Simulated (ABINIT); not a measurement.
Single-point calculation, with input and output: CuO

CuO (4 atoms in the cell), computed with Kohn-Sham DFT of a periodic cell, PBE, JTH PAW PBE v2.0, no spin polarisation (ABINIT 10.8.3).

The structure was built on a prototype by a generator; it need not be a known phase.

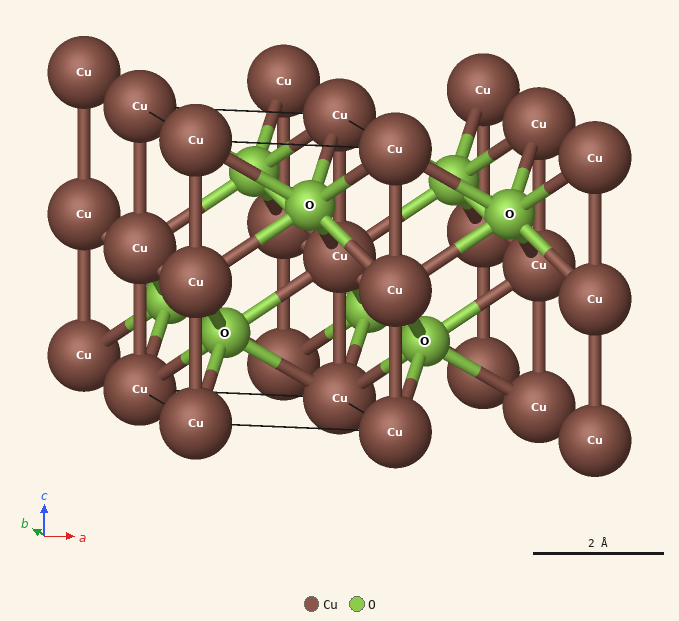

Figure 1. The structure (ball-and-stick view of the cell of the calculation, repeated 2 × 2 × 1, seen slightly off an axis).

**Results in brief**

| quantity | value |
| --- | --- |
| outcome | converged |
| space group (tolerance 0.01 Å) | P6₃/mmc (194) |
| electrons treated | 50 |
| free energy | −11649.0912 eV |
| Fermi energy | 5.708 eV |
| gap on the k-point mesh | none (metallic) |
| pressure | 5.97 GPa |
| largest force (length of the vector) | under 0.001 eV/Å |
| hardware | 4 threads of Arm Neoverse V1, 24 GiB of memory available, shared host |
| wall time | 39 s (CPU time 2.6 min) |
| peak memory | 0.44 GiB |

**Notes**

The run has no spin polarisation, so a magnetic state may lie lower.

**Input**
```
# Pseudopotentials
pp_dirpath "./"
pseudos "Cu.GGA_PBE-JTH.xml, O.GGA_PBE-JTH.xml"

# Structure
acell 3*1.0 Angstrom
rprim
     3.1795331000     0.0000000000     0.0000000000
    -1.5897665500     2.7535564400     0.0000000000
     0.0000000000     0.0000000000     4.4314907300
ntypat 2
znucl 29 8
natom 4
typat 1 1 2 2
xred
     0.0000000000     0.0000000000     0.0000000000
     0.0000000000     0.0000000000     0.5000000000
     0.3333333333     0.6666666667     0.2500000000
     0.6666666667     0.3333333333     0.7500000000

# Plane-wave basis
ecut 26.0
pawecutdg 48.0
pawxcdev 0

# k points
kptopt 1
ngkpt 10 10 6
nshiftk 1
shiftk 0.0 0.0 0.0

# Exchange and correlation
ixc 11

# Bands and occupations
nband 30
occopt 3
tsmear 0.00183747

# SCF cycle
nstep 100
tolvrs 1.0e-9

# Output
iomode 3
prtwf 0
prtden 0
prteig 0
prtebands 0
enunit 1
```

Launch command:
```bash
mpirun --bind-to none -np 4 abinit run.abi > log 2>&1
```

**The program's output**
```
.Version 10.8.3 of ABINIT
 Symmetries : space group P6_3/m m c (#194); Bravais hP (primitive hexag.)
================================================================================
 Values of the parameters that define the memory need of the present run
     intxc =       0    ionmov =       0      iscf =      17    lmnmax =      18
     lnmax =       6     mgfft =      40  mpssoang =       3    mqgrid =    3001
     natom =       4  nloc_mem =       2    nspden =       1   nspinor =       1
    nsppol =       1      nsym =      24    n1xccc =       1    ntypat =       2
    occopt =       3   xclevel =       2
       mpw =        1672          nfft =       36000          nkpt =          56
Pmy_natom=         1
 PAW method is used; the additional fine FFT grid is defined by:
   mgfftf=        54    nfftf =     86400
================================================================================
================================================================================

--------------------------------------------------------------------------------
------------- Echo of variables that govern the present computation ------------
--------------------------------------------------------------------------------
 -outvars: echo values of preprocessed input variables --------
            acell      1.8897261259E+00  1.8897261259E+00  1.8897261259E+00 Bohr
              amu      6.35460000E+01  1.59994000E+01
             ecut      2.60000000E+01 Hartree
           enunit           1
                       outvar_i_n : Printing only first  50 k-points.
              ixc          11
                       outvar_i_n : Printing only first  50 k-points.
         kptrlatt       10    0    0      0   10    0      0    0    6
          kptrlen      5.02458229E+01
            natom           4
            nband          30
            ngfft          30      30      40
          ngfftdg          40      40      54
             nkpt          56
            nstep         100
             nsym          24
           ntypat           2
                       prtocc : prtvol=0, do not print more k-points.
           occopt           3
        pawecutdg      4.80000000E+01 Hartree
         pawxcdev           0
           prtden           0
        prtebands           0
           prteig           0
            prtwf           0
            rprim      3.1795331000E+00  0.0000000000E+00  0.0000000000E+00
                      -1.5897665500E+00  2.7535564400E+00  0.0000000000E+00
                       0.0000000000E+00  0.0000000000E+00  4.4314907300E+00
          spgroup         194
           tolvrs      1.00000000E-09
           tsmear      1.83747000E-03 Hartree
            typat      1  1  2  2
           useylm           1
                       outvars : Printing only first  50 k-points.
           xangst      0.0000000000E+00  0.0000000000E+00 -6.1499288023E-17
                       0.0000000000E+00  0.0000000000E+00  2.2157453650E+00
                       5.8171512165E-17  1.8357042933E+00  1.1078726825E+00
                       1.5897665500E+00  9.1785214667E-01  3.3236180475E+00
            xcart      0.0000000000E+00  0.0000000000E+00 -1.1621681130E-16
                       0.0000000000E+00  0.0000000000E+00  4.1871519046E+00
                       1.0992822632E-16  3.4689783626E+00  2.0935759523E+00
                       3.0042233836E+00  1.7344891813E+00  6.2807278569E+00
             xred      0.0000000000E+00  0.0000000000E+00 -1.3877787808E-17
                       0.0000000000E+00  0.0000000000E+00  5.0000000000E-01
                       3.3333333333E-01  6.6666666667E-01  2.5000000000E-01
                       6.6666666667E-01  3.3333333333E-01  7.5000000000E-01
            znucl       29.00000    8.00000

================================================================================

 chkinp: Checking input parameters for consistency.

================================================================================
== DATASET  1 ==================================================================

--- !DatasetInfo
iteration_state: {dtset: 1, }
dimensions: {natom: 4, nkpt: 56, mband: 30, nsppol: 1, nspinor: 1, nspden: 1, mpw: 1672, }
cutoff_energies: {ecut:  26.0, pawecutdg:  48.0, }
electrons: {nelect:   5.00000000E+01, charge:   0.00000000E+00, occopt:   3.00000000E+00, tsmear:   1.83747000E-03, }
meta: {optdriver: 0, ionmov: 0, optcell: 0, iscf: 17, paral_kgb: 0, }
...

 Exchange-correlation functional for the present dataset will be:
  GGA: Perdew-Burke-Ernzerhof functional - ixc=11
  J.P.Perdew, K.Burke, M.Ernzerhof, PRL 77, 3865 (1996)

 Real(R)+Recip(G) space primitive vectors, cartesian coordinates (Bohr,Bohr^-1):
 R(1)=  6.0084468  0.0000000  0.0000000  G(1)=  0.1664324  0.0960898  0.0000000
 R(2)= -3.0042234  5.2034675  0.0000000  G(2)=  0.0000000  0.1921795  0.0000000
 R(3)=  0.0000000  0.0000000  8.3743038  G(3)=  0.0000000  0.0000000  0.1194129
 Unit cell volume ucvol=  2.6182058E+02 bohr^3
 Angles (23,13,12)=  9.00000000E+01  9.00000000E+01  1.20000000E+02 degrees

 Coarse grid specifications (used for wave-functions):

 getcut: wavevector=  0.0000  0.0000  0.0000  ngfft=  30  30  40
         ecut(hartree)=     26.000   => boxcut(ratio)=   2.08094

 Fine grid specifications (used for densities):

 getcut: wavevector=  0.0000  0.0000  0.0000  ngfft=  40  40  54
         ecut(hartree)=     48.000   => boxcut(ratio)=   2.06757

--- Pseudopotential description ------------------------------------------------
- pspini: atom type   1  psp file is ./Cu.GGA_PBE-JTH.xml
 Pseudopotential format is: paw10
 basis_size (lnmax)=  6 (lmn_size= 18), orbitals=   0   0   1   1   2   2
 Spheres core radius: rc_sph= 2.00090475
 Shapefunction is SIN type: shapef(r)=[sin(pi*r/rshp)/(pi*r/rshp)]**2
 Radius for shape functions =  1.80603571
 Compensation charge density is not taken into account in XC energy/potential

- pspini: atom type   2  psp file is ./O.GGA_PBE-JTH.xml
 Pseudopotential format is: paw10
 basis_size (lnmax)=  4 (lmn_size=  8), orbitals=   0   0   1   1
 Spheres core radius: rc_sph= 1.41465230
 Shapefunction is SIN type: shapef(r)=[sin(pi*r/rshp)/(pi*r/rshp)]**2
 Radius for shape functions =  1.20231231
 Compensation charge density is not taken into account in XC energy/potential

   4.18034755E+03                                ecore*ucvol(ha*bohr**3)
--------------------------------------------------------------------------------

================================================================================

--- !BeginCycle
iteration_state: {dtset: 1, }
solver: {iscf: 17, nstep: 100, nline: 4, wfoptalg: 10, }
tolerances: {tolvrs: 1.00E-09, }
...

     iter   Etot(hartree)      deltaE(h)  residm     nres2
 ETOT  1  -418.07862700650    -4.181E+02 4.703E+01 2.282E+01
 ETOT  2  -428.55463724091    -1.048E+01 2.730E-01 2.256E+02
 ETOT  3  -428.24039913707     3.142E-01 1.146E-01 7.606E+01
 ETOT  4  -428.15848936086     8.191E-02 9.434E-02 2.277E+01
 ETOT  5  -428.10059545681     5.789E-02 9.477E-03 1.848E+00
 ETOT  6  -428.09840533089     2.190E-03 5.193E-03 1.094E+00
 ETOT  7  -428.09628751867     2.118E-03 1.232E-03 2.162E-01
 ETOT  8  -428.09620743865     8.008E-05 1.797E-03 1.401E-02
 ETOT  9  -428.09627286348    -6.542E-05 1.195E-03 2.579E-02
 ETOT 10  -428.09620608111     6.678E-05 3.007E-03 9.378E-04
 ETOT 11  -428.09620709280    -1.012E-06 4.878E-04 2.428E-05
 ETOT 12  -428.09620713489    -4.209E-08 1.905E-03 4.134E-06
 ETOT 13  -428.09620713996    -5.074E-09 1.736E-04 2.847E-06
 ETOT 14  -428.09620714176    -1.794E-09 6.853E-04 6.395E-07
 ETOT 15  -428.09620714056     1.198E-09 6.227E-05 3.576E-08
 ETOT 16  -428.09620714050     5.878E-11 2.243E-04 1.411E-09
 ETOT 17  -428.09620714050    -2.842E-12 2.038E-05 3.782E-10

 At SCF step   17       nres2   =  3.78E-10 < tolvrs=  1.00E-09 =>converged.

 Cartesian components of stress tensor (hartree/bohr^3)
  sigma(1 1)=  3.30350952E-04  sigma(3 2)=  0.00000000E+00
  sigma(2 2)=  3.30350808E-04  sigma(3 1)=  0.00000000E+00
  sigma(3 3)= -1.26902878E-03  sigma(2 1)=  0.00000000E+00

--- !ResultsGS
iteration_state: {dtset: 1, }
comment   : Summary of ground state results
lattice_vectors:
- [  6.0084468,   0.0000000,   0.0000000, ]
- [ -3.0042234,   5.2034675,   0.0000000, ]
- [  0.0000000,   0.0000000,   8.3743038, ]
lattice_lengths: [   6.00845,    6.00845,    8.37430, ]
lattice_angles: [ 90.000,  90.000, 120.000, ] # degrees, (23, 13, 12)
lattice_volume:   2.6182058E+02
convergence: {deltae: -2.842E-12, res2:  3.782E-10, residm:  2.038E-05, diffor: null, }
etotal    :  -4.28096207E+02
entropy   :   0.00000000E+00
fermie    :   2.09772367E-01
cartesian_stress_tensor: # hartree/bohr^3
- [  3.30350952E-04,   0.00000000E+00,   0.00000000E+00, ]
- [  0.00000000E+00,   3.30350808E-04,   0.00000000E+00, ]
- [  0.00000000E+00,   0.00000000E+00,  -1.26902878E-03, ]
pressure_GPa:   5.9659E+00
xred      :
- [  0.0000E+00,   0.0000E+00,  -1.3878E-17, Cu]
- [  0.0000E+00,   0.0000E+00,   5.0000E-01, Cu]
- [  3.3333E-01,   6.6667E-01,   2.5000E-01,  O]
- [  6.6667E-01,   3.3333E-01,   7.5000E-01,  O]
cartesian_forces: # hartree/bohr
- [  2.86811718E-27,   1.65590823E-27,  -0.00000000E+00, ]
- [  2.86811718E-27,   1.65590823E-27,  -0.00000000E+00, ]
- [  2.58130547E-26,  -1.15913576E-26,  -0.00000000E+00, ]
- [ -3.15492890E-26,   8.27954113E-27,  -0.00000000E+00, ]
force_length_stats: {min:   3.31181646E-27, max:   3.26176094E-26, mean:   1.68843536E-26, }
...

 Integrated electronic density in atomic spheres:
 ------------------------------------------------
 Atom  Sphere_radius  Integrated_density
    1        2.00090         17.30431580
    2        2.00090         17.30431580
    3        1.41465          4.45194781
    4        1.41465          4.45194781

================================================================================

 ----iterations are completed or convergence reached----

 Mean square residual over all n,k,spin=   29.881E-09; max=  20.379E-06
 reduced coordinates (array xred) for    4 atoms
       0.000000000000      0.000000000000     -0.000000000000
       0.000000000000      0.000000000000      0.500000000000
       0.333333333333      0.666666666667      0.250000000000
       0.666666666667      0.333333333333      0.750000000000
 rms dE/dt=  9.1188E-26; max dE/dt=  2.0680E-25; dE/dt below (all hartree)
    1       0.000000000000      0.000000000000      0.000000000000
    2       0.000000000000      0.000000000000      0.000000000000
    3      -0.000000000000      0.000000000000      0.000000000000
    4       0.000000000000     -0.000000000000      0.000000000000

 cartesian coordinates (angstrom) at end:
    1      0.00000000000000     0.00000000000000    -0.00000000000000
    2      0.00000000000000     0.00000000000000     2.21574536500000
    3      0.00000000000000     1.83570429333333     1.10787268250000
    4      1.58976655000000     0.91785214666667     3.32361804750000

 cartesian forces (hartree/bohr) at end:
    1      0.00000000000000     0.00000000000000    -0.00000000000000
    2      0.00000000000000     0.00000000000000    -0.00000000000000
    3      0.00000000000000    -0.00000000000000    -0.00000000000000
    4     -0.00000000000000     0.00000000000000    -0.00000000000000
 frms,max,avg= 1.2538335E-26 3.1549289E-26   0.000E+00  0.000E+00  0.000E+00 h/b

 cartesian forces (eV/Angstrom) at end:
    1      0.00000000000000     0.00000000000000    -0.00000000000000
    2      0.00000000000000     0.00000000000000    -0.00000000000000
    3      0.00000000000000    -0.00000000000000    -0.00000000000000
    4     -0.00000000000000     0.00000000000000    -0.00000000000000
 frms,max,avg= 6.4474710E-25 1.6223297E-24   0.000E+00  0.000E+00  0.000E+00 e/A
 length scales=  1.889726125908  1.889726125908  1.889726125908 bohr
              =  1.000000000000  1.000000000000  1.000000000000 angstroms
 Fermi (or HOMO) energy (eV) =   5.70820   Average Vxc (eV)= -11.72585
 Eigenvalues (   eV  ) for nkpt=  56  k points:
 kpt#   1, nband= 30, wtk=  0.00167, kpt=  0.0000  0.0000  0.0000 (reduced coord)
-106.60914 -106.57647  -64.20174  -63.94647  -63.94647  -63.93134  -63.91995  -63.91995
 -13.56280  -11.99625   -0.87124    0.34097    0.34097    1.43897    2.77710    2.77710
   3.17326    3.17326    3.49619    3.49619    4.09193    4.26927    4.26927    5.59327
   6.30648    6.30648    7.08402   10.70851   17.07582   17.88000
 prteigrs : prtvol=0 or 1, do not print more k-points.

--- !EnergyTerms
iteration_state     : {dtset: 1, }
comment             : Components of total free energy in Hartree
kinetic             :  3.68523614050298E+01
hartree             :  1.03946677922552E+02
xc                  : -1.12856592213776E+01
Ewald energy        : -2.50072470490634E+02
psp_core            :  1.59664589780213E+01
local_psp           : -2.61463388657660E+02
PAW spherical_terms : -6.20391726165047E+01
internal            : -4.28095192680573E+02
'-kT*entropy'       : -1.01745635693126E-03
total_energy        : -4.28096210136930E+02
total_energy_eV     : -1.16490913244767E+04
...

--- !EnergyTermsDC
iteration_state     : {dtset: 1, }
comment             : '"Double-counting" decomposition of free energy'
band_energy         : -4.27298713693480E+01
Ewald energy        : -2.50072470490634E+02
psp_core            :  1.59664589780213E+01
xc_dc               : -1.00615719002288E+02
PAW spherical_terms : -5.06435877998974E+01
internal            : -4.28095189684146E+02
'-kT*entropy'       : -1.01745635693126E-03
total_energy_dc     : -4.28096207140503E+02
total_energy_dc_eV  : -1.16490912429397E+04
...

--- !EnergyTermsWithPAWCore
iteration_state     : {dtset: 1, }
comment             : 'Components of total free energy, including PAW core contributions'
Total energy        : -3.46036680411229E+03
Total energy DC     : -3.46036680111586E+03
Total energy (eV)   : -9.41613776594705E+04
Total energy DC (eV): -9.41613775779335E+04
...

 Cartesian components of stress tensor (hartree/bohr^3)
  sigma(1 1)=  3.30350952E-04  sigma(3 2)=  0.00000000E+00
  sigma(2 2)=  3.30350808E-04  sigma(3 1)=  0.00000000E+00
  sigma(3 3)= -1.26902878E-03  sigma(2 1)=  0.00000000E+00

-Cartesian components of stress tensor (GPa)         [Pressure=  5.9659E+00 GPa]
- sigma(1 1)=  9.71926057E+00  sigma(3 2)=  0.00000000E+00
- sigma(2 2)=  9.71925634E+00  sigma(3 1)=  0.00000000E+00
- sigma(3 3)= -3.73361158E+01  sigma(2 1)=  0.00000000E+00

== END DATASET(S) ==============================================================
================================================================================

 -outvars: echo values of variables after computation  --------
            acell      1.8897261259E+00  1.8897261259E+00  1.8897261259E+00 Bohr
           etotal     -4.2809620714E+02
            fcart      2.8681171850E-27  1.6559082269E-27 -0.0000000000E+00
                       2.8681171850E-27  1.6559082269E-27 -0.0000000000E+00
                       2.5813054665E-26 -1.1591357588E-26 -0.0000000000E+00
                      -3.1549289035E-26  8.2795411344E-27 -0.0000000000E+00
            rprim      3.1795331000E+00  0.0000000000E+00  0.0000000000E+00
                      -1.5897665500E+00  2.7535564400E+00  0.0000000000E+00
                       0.0000000000E+00  0.0000000000E+00  4.4314907300E+00
           strten      3.3035095213E-04  3.3035080844E-04 -1.2690287809E-03
                       0.0000000000E+00  0.0000000000E+00  0.0000000000E+00
           xangst      0.0000000000E+00  0.0000000000E+00 -6.1499288023E-17
                       0.0000000000E+00  0.0000000000E+00  2.2157453650E+00
                       5.8171512165E-17  1.8357042933E+00  1.1078726825E+00
                       1.5897665500E+00  9.1785214667E-01  3.3236180475E+00
             xred      0.0000000000E+00  0.0000000000E+00 -1.3877787808E-17
                       0.0000000000E+00  0.0000000000E+00  5.0000000000E-01
                       3.3333333333E-01  6.6666666667E-01  2.5000000000E-01
                       6.6666666667E-01  3.3333333333E-01  7.5000000000E-01
 Calculation completed.
```
